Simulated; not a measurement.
# Geometry relaxation, with input and output: BeH$_{2}$ (part 3 of 3)

BeH$_{2}$ (P1, 6 atoms in the cell); DFT, PBEsol, plane waves, PAW, no spin polarisation; cutoff 420 eV, 8×8×8 k-mesh, Fermi–Dirac smearing of 0.05 eV. The structure was built on a prototype by a generator.

Geometry of the input (Å; fractional positions):
```
-0.0208  1.9645  1.9376
3.8962  -0.0670  3.9007
1.9489  1.9780  -0.0343
Be 0.0271  -0.0049  0.0029
H  0.2460  0.1277  0.2519
H  0.7425  0.3835  0.7415
Be -0.0151  0.4980  0.0280
H  0.2421  0.6196  0.2569
H  0.7349  0.8784  0.7570
```

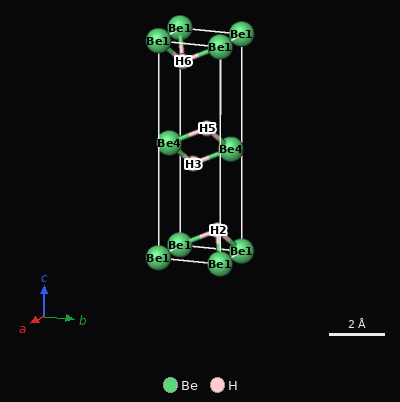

Fig. 1: The geometry at step 21 of the log (ball-and-stick view of the reduced cell, seen slightly off an axis; atoms are numbered from 1 in the order of the input).

Trajectory as extended XYZ, continued
```
6
Lattice="-0.1926 1.6333 1.5896 4.5921 -1.7047 4.5339 1.6375 1.6572 -0.2171" Properties=species:S:1:pos:R:3:forces:R:3 step=11 energy=-242.35989 pressure_GPa=3.39
Be    0.0236   -0.0468    0.0080   -0.0227   0.2563  -0.0517
H     0.9955    0.6673    0.9222    0.0108   0.0199   0.1558
H     2.7777    1.8127    2.6725   -0.0582  -0.1865   0.0454
Be    2.3111   -0.8595    2.2458   -0.0032   0.0656   0.0679
H     3.2408   -0.1877    3.2337    0.1314   0.0800  -0.0916
H     5.0982    0.9558    4.9635   -0.0580  -0.2353  -0.1258
6
Lattice="-0.1318 1.6599 1.5657 4.7353 -1.7903 4.6953 1.5952 1.6759 -0.1478" Properties=species:S:1:pos:R:3:forces:R:3 step=12 energy=-242.62103 pressure_GPa=3.52
Be    0.0179   -0.0315    0.0023   -0.0226   0.1744  -0.0598
H     1.0093    0.6568    0.9583    0.0308   0.0608   0.1181
H     2.8510    1.8126    2.7818   -0.0384  -0.1943   0.0061
Be    2.3837   -0.8941    2.3326   -0.0708   0.0783   0.0239
H     3.3416   -0.2237    3.3261    0.1691   0.0782   0.0049
H     5.2357    0.8984    5.1424   -0.0681  -0.1974  -0.0932
6
Lattice="-0.0776 1.6755 1.5502 4.8872 -1.8788 4.8639 1.5610 1.6823 -0.0840" Properties=species:S:1:pos:R:3:forces:R:3 step=13 energy=-242.76465 pressure_GPa=4.62
Be    0.0051   -0.0055   -0.0123    0.0542   0.0166   0.0295
H     1.0195    0.6581    0.9881    0.0153   0.0477   0.0504
H     2.9355    1.7753    2.9006   -0.0389  -0.0968  -0.0424
Be    2.4639   -0.9389    2.4283   -0.0680   0.0697   0.0036
H     3.4561   -0.2737    3.4378    0.1030   0.0361   0.0235
H     5.3768    0.8256    5.3222   -0.0656  -0.0731  -0.0647
6
Lattice="-0.0489 1.6564 1.5760 5.0646 -1.9521 5.0506 1.5793 1.6606 -0.0528" Properties=species:S:1:pos:R:3:forces:R:3 step=14 energy=-242.81766 pressure_GPa=2.51
Be    0.0067    0.0004   -0.0093    0.0284   0.0180   0.0169
H     1.0408    0.6330    1.0183   -0.0266   0.0180  -0.0166
H     3.0469    1.7196    3.0230    0.0232  -0.0445   0.0102
Be    2.5494   -0.9779    2.5200   -0.0287   0.0347   0.0124
H     3.5738   -0.3460    3.5526   -0.0035   0.0190  -0.0350
H     5.5773    0.7463    5.5416    0.0073  -0.0453   0.0121
6
Lattice="-0.0199 1.6476 1.6068 5.2310 -2.0005 5.2220 1.6051 1.6496 -0.0217" Properties=species:S:1:pos:R:3:forces:R:3 step=15 energy=-242.83636 pressure_GPa=0.34
Be    0.0141    0.0026   -0.0074    0.0011   0.0022   0.0023
H     1.0607    0.6045    1.0385   -0.0414   0.0419  -0.0443
H     3.1643    1.7002    3.1495    0.0422  -0.0452   0.0421
Be    2.6255   -0.9967    2.6092    0.0010   0.0027   0.0018
H     3.6727   -0.3949    3.6549   -0.0428   0.0427  -0.0452
H     5.7840    0.6989    5.7550    0.0399  -0.0444   0.0434
6
Lattice="-0.0113 1.6412 1.6201 5.3150 -2.0412 5.3084 1.6179 1.6439 -0.0140" Properties=species:S:1:pos:R:3:forces:R:3 step=16 energy=-242.83885 pressure_GPa=0.20
Be    0.0135    0.0030   -0.0066    0.0001   0.0012   0.0010
H     1.0576    0.6029    1.0349    0.0165  -0.0216   0.0192
H     3.2312    1.6689    3.2170   -0.0178   0.0207  -0.0194
Be    2.6684   -1.0169    2.6521    0.0006   0.0011   0.0005
H     3.7125   -0.4170    3.6934    0.0171  -0.0214   0.0179
H     5.8909    0.6477    5.8671   -0.0166   0.0201  -0.0192
6
Lattice="-0.0099 1.6406 1.6220 5.3049 -2.0251 5.2989 1.6197 1.6434 -0.0126" Properties=species:S:1:pos:R:3:forces:R:3 step=17 energy=-242.83944 pressure_GPa=0.00
Be    0.0132    0.0032   -0.0056   -0.0001   0.0000   0.0001
H     1.0598    0.5991    1.0385   -0.0001   0.0000   0.0001
H     3.2271    1.6794    3.2118    0.0002   0.0000  -0.0001
Be    2.6638   -1.0087    2.6466    0.0001   0.0000  -0.0002
H     3.7105   -0.4129    3.6906   -0.0002   0.0001  -0.0002
H     5.8812    0.6662    5.8587    0.0002   0.0000   0.0002
6
Lattice="-0.0099 1.6406 1.6220 5.3049 -2.0251 5.2989 1.6197 1.6434 -0.0126" Properties=species:S:1:pos:R:3:forces:R:3 step=18 energy=-243.03991 pressure_GPa=2.04
Be    0.0132    0.0032   -0.0056   -0.0001   0.0000   0.0001
H     1.0598    0.5991    1.0385   -0.0098   0.0094  -0.0095
H     3.2271    1.6794    3.2118    0.0098  -0.0094   0.0095
Be    2.6638   -1.0087    2.6466    0.0001   0.0000  -0.0002
H     3.7105   -0.4129    3.6906   -0.0098   0.0095  -0.0098
H     5.8812    0.6662    5.8587    0.0098  -0.0094   0.0098
6
Lattice="-0.0060 1.6379 1.6259 5.4482 -2.1485 5.4412 1.6234 1.6405 -0.0086" Properties=species:S:1:pos:R:3:forces:R:3 step=19 energy=-243.07252 pressure_GPa=1.25
Be    0.0163    0.0012   -0.0035   -0.0059   0.0025  -0.0037
H     1.0651    0.5912    1.0433   -0.0029   0.0052  -0.0028
H     3.3011    1.6197    3.2859    0.0033  -0.0047   0.0054
Be    2.7324   -1.0681    2.7165    0.0049  -0.0034  -0.0010
H     3.7827   -0.4782    3.7626   -0.0035   0.0036   0.0000
H     6.0316    0.5406    6.0080    0.0041  -0.0032   0.0021
6
Lattice="-0.0055 1.6378 1.6268 5.5835 -2.2770 5.5758 1.6242 1.6404 -0.0081" Properties=species:S:1:pos:R:3:forces:R:3 step=20 energy=-243.09038 pressure_GPa=0.68
Be    0.0137    0.0038   -0.0064   -0.0027  -0.0004  -0.0006
H     1.0638    0.5925    1.0418    0.0020   0.0000   0.0016
H     3.3715    1.5537    3.3562   -0.0020   0.0006   0.0004
Be    2.8029   -1.1351    2.7867    0.0024  -0.0009  -0.0031
H     3.8543   -0.5464    3.8340   -0.0011   0.0010   0.0018
H     6.1645    0.4156    6.1399    0.0014  -0.0004  -0.0001
6
Lattice="-0.0059 1.6394 1.6277 5.7172 -2.4057 5.7086 1.6250 1.6420 -0.0086" Properties=species:S:1:pos:R:3:forces:R:3 step=21 energy=-243.09765 pressure_GPa=0.20
Be    0.0155    0.0018   -0.0045   -0.0022   0.0009  -0.0013
H     1.0663    0.5920    1.0442    0.0042  -0.0034   0.0036
H     3.4364    1.4932    3.4210   -0.0045   0.0040  -0.0032
Be    2.8679   -1.1977    2.8508    0.0030  -0.0023   0.0005
H     3.9195   -0.6076    3.8992    0.0029  -0.0031   0.0039
H     6.3005    0.2870    6.2746   -0.0033   0.0037  -0.0035
6
Lattice="-0.0067 1.6395 1.6261 5.8002 -2.4898 5.7900 1.6237 1.6419 -0.0092" Properties=species:S:1:pos:R:3:forces:R:3 step=22 energy=-243.09852 pressure_GPa=-0.00
Be    0.0140    0.0029   -0.0055    0.0002  -0.0004   0.0004
H     1.0660    0.5922    1.0442   -0.0038   0.0039  -0.0033
H     3.4761    1.4510    3.4596    0.0039  -0.0041   0.0037
Be    2.9111   -1.2411    2.8925   -0.0005   0.0006  -0.0010
H     3.9631   -0.6518    3.9420   -0.0032   0.0033  -0.0026
H     6.3792    0.2052    6.3518    0.0035  -0.0034   0.0029
6
Lattice="-0.0071 1.6400 1.6260 5.8190 -2.5091 5.8086 1.6235 1.6424 -0.0095" Properties=species:S:1:pos:R:3:forces:R:3 step=23 energy=-243.09836 pressure_GPa=0.01
Be    0.0151    0.0017   -0.0042   -0.0004   0.0005  -0.0002
H     1.0662    0.5923    1.0449    0.0011  -0.0009   0.0006
H     3.4846    1.4423    3.4679   -0.0011   0.0008  -0.0006
Be    2.9194   -1.2496    2.9004    0.0004  -0.0002   0.0003
H     3.9706   -0.6591    3.9495    0.0016  -0.0015   0.0011
H     6.3992    0.1845    6.3720   -0.0016   0.0013  -0.0012
6
Lattice="-0.0072 1.6401 1.6258 5.8251 -2.5153 5.8143 1.6235 1.6424 -0.0096" Properties=species:S:1:pos:R:3:forces:R:3 step=24 energy=-243.09821 pressure_GPa=0.01
Be    0.0068    0.0095   -0.0120    0.0017  -0.0015   0.0018
H     1.0580    0.6002    1.0370    0.0025  -0.0027   0.0027
H     3.4958    1.4314    3.4783   -0.0026   0.0026  -0.0029
Be    2.9307   -1.2605    2.9111   -0.0015   0.0017  -0.0015
H     3.9819   -0.6698    3.9600    0.0000  -0.0003   0.0002
H     6.3970    0.1861    6.3696   -0.0001   0.0002  -0.0003
6
Lattice="-0.0072 1.6401 1.6258 5.8251 -2.5153 5.8143 1.6235 1.6424 -0.0096" Properties=species:S:1:pos:R:3:forces:R:3 step=25 energy=-243.10945 pressure_GPa=0.22
Be    0.0068    0.0095   -0.0120    0.0017  -0.0015   0.0018
H     1.0580    0.6002    1.0370    0.0027  -0.0029   0.0028
H     3.4958    1.4314    3.4783   -0.0028   0.0028  -0.0030
Be    2.9307   -1.2605    2.9111   -0.0015   0.0017  -0.0015
H     3.9819   -0.6698    3.9600    0.0001  -0.0004   0.0003
H     6.3970    0.1861    6.3696   -0.0002   0.0003  -0.0004
6
Lattice="-0.0065 1.6405 1.6275 5.8820 -2.5649 5.8701 1.6253 1.6426 -0.0086" Properties=species:S:1:pos:R:3:forces:R:3 step=26 energy=-243.10959 pressure_GPa=0.03
Be    0.0124    0.0042   -0.0062    0.0002  -0.0001   0.0003
H     1.0643    0.5943    1.0437   -0.0003   0.0006  -0.0006
H     3.5206    1.4130    3.5021    0.0003  -0.0007   0.0006
Be    2.9537   -1.2800    2.9332   -0.0002   0.0003  -0.0003
H     4.0055   -0.6899    3.9832   -0.0007   0.0010  -0.0010
H     6.4613    0.1323    6.4328    0.0007  -0.0011   0.0010
6
Lattice="-0.0064 1.6402 1.6276 5.9074 -2.5883 5.8945 1.6256 1.6422 -0.0084" Properties=species:S:1:pos:R:3:forces:R:3 step=27 energy=-243.10942 pressure_GPa=0.07
Be    0.0134    0.0032   -0.0050    0.0000   0.0000   0.0001
H     1.0649    0.5936    1.0444    0.0023  -0.0041   0.0037
H     3.5331    1.4013    3.5140   -0.0022   0.0042  -0.0038
Be    2.9653   -1.2907    2.9443    0.0000   0.0000   0.0000
H     4.0169   -0.7003    3.9937    0.0022  -0.0042   0.0038
H     6.4885    0.1068    6.4592   -0.0024   0.0041  -0.0038
6
Lattice="-0.0062 1.6401 1.6278 5.9228 -2.6028 5.9103 1.6255 1.6420 -0.0080" Properties=species:S:1:pos:R:3:forces:R:3 step=28 energy=-243.10928 pressure_GPa=0.02
Be    0.0134    0.0031   -0.0048   -0.0001   0.0001  -0.0001
H     1.0651    0.5926    1.0454    0.0007   0.0005  -0.0003
H     3.5407    1.3947    3.5216   -0.0006  -0.0004   0.0003
Be    2.9731   -1.2979    2.9520    0.0001  -0.0001   0.0000
H     4.0249   -0.7084    4.0021    0.0007   0.0005  -0.0002
H     6.5037    0.0929    6.4751   -0.0007  -0.0004   0.0003
6
Lattice="-0.0062 1.6401 1.6278 5.9228 -2.6028 5.9103 1.6255 1.6420 -0.0080" Properties=species:S:1:pos:R:3:forces:R:3 step=29 energy=-243.11051 pressure_GPa=0.03
Be    0.0134    0.0031   -0.0048   -0.0001   0.0000   0.0000
H     1.0651    0.5926    1.0454    0.0006   0.0005  -0.0003
H     3.5407    1.3947    3.5216   -0.0006  -0.0005   0.0003
Be    2.9731   -1.2979    2.9520    0.0001  -0.0001   0.0000
H     4.0249   -0.7084    4.0021    0.0006   0.0005  -0.0003
H     6.5037    0.0929    6.4751   -0.0006  -0.0005   0.0004
6
Lattice="-0.0061 1.6399 1.6279 5.9332 -2.6116 5.9197 1.6261 1.6419 -0.0080" Properties=species:S:1:pos:R:3:forces:R:3 step=30 energy=-243.11040 pressure_GPa=0.00
Be    0.0132    0.0032   -0.0047    0.0000   0.0000   0.0000
H     1.0653    0.5926    1.0454   -0.0010  -0.0005   0.0003
H     3.5464    1.3899    3.5263    0.0010   0.0005  -0.0002
Be    2.9785   -1.3024    2.9566    0.0000   0.0000  -0.0001
H     4.0306   -0.7129    4.0066   -0.0009  -0.0004   0.0003
H     6.5144    0.0838    6.4848    0.0010   0.0005  -0.0002
6
Lattice="-0.0061 1.6399 1.6279 5.9332 -2.6116 5.9197 1.6261 1.6419 -0.0080" Properties=species:S:1:pos:R:3:forces:R:3 step=31 energy=-243.11053 pressure_GPa=0.00
Be    0.0132    0.0032   -0.0047    0.0000   0.0000   0.0000
H     1.0653    0.5926    1.0454   -0.0010  -0.0004   0.0003
H     3.5464    1.3899    3.5263    0.0010   0.0005  -0.0002
Be    2.9785   -1.3024    2.9566    0.0000   0.0000  -0.0001
H     4.0306   -0.7129    4.0066   -0.0009  -0.0004   0.0003
H     6.5144    0.0838    6.4848    0.0010   0.0005  -0.0002
```

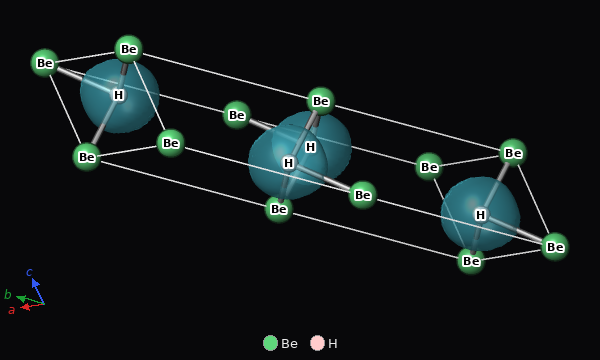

Fig. 2: Isosurface of the electron localisation function at 0.8 (cyan), seen at an oblique angle. Only the valence region is drawn (cores and ρ < 0.01 e/Å³ removed). Sticks mark near contacts. The outline is the calculation cell. The ELF exceeds this value in four regions around hydrogen nuclei, counted in one cell of 6 atoms.  Values along some short contacts: Be–H (1.60 Å): the ELF climbs to about 1 towards the hydrogen, as it does in any bond to H. The plotted fields are those of the smooth pseudo-waves, so they aren't physical inside the PAW spheres.

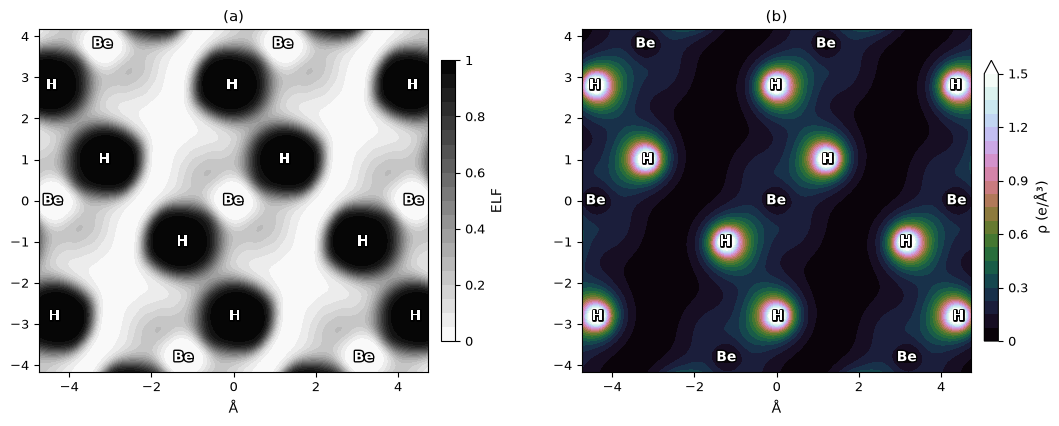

Fig. 3: (a) electron localisation function; (b) valence electron density on the (101̄) plane of the calculation cell. The plane passes through Be and H nuclei. Be–H (1.60 Å): ρ is about 0.36 e/Å³ halfway; the ELF climbs to about 1 towards the hydrogen. Away from the nuclei the density in this plane falls to 0.02 e/Å³ at its lowest.

Time and hardware: the PBEsol relaxation behind this (6 atoms in its input) took 3.7 min of wall time on 2 threads of Arm Neoverse N1, with a peak memory of 0.43 GiB. Launch command: `dft run input.yaml --threads 2 --pin off --max-ram 2211MiB --backend cpu --events-out ev --progress --plain --runs-dir out`. The host was shared, and the program was a development build.
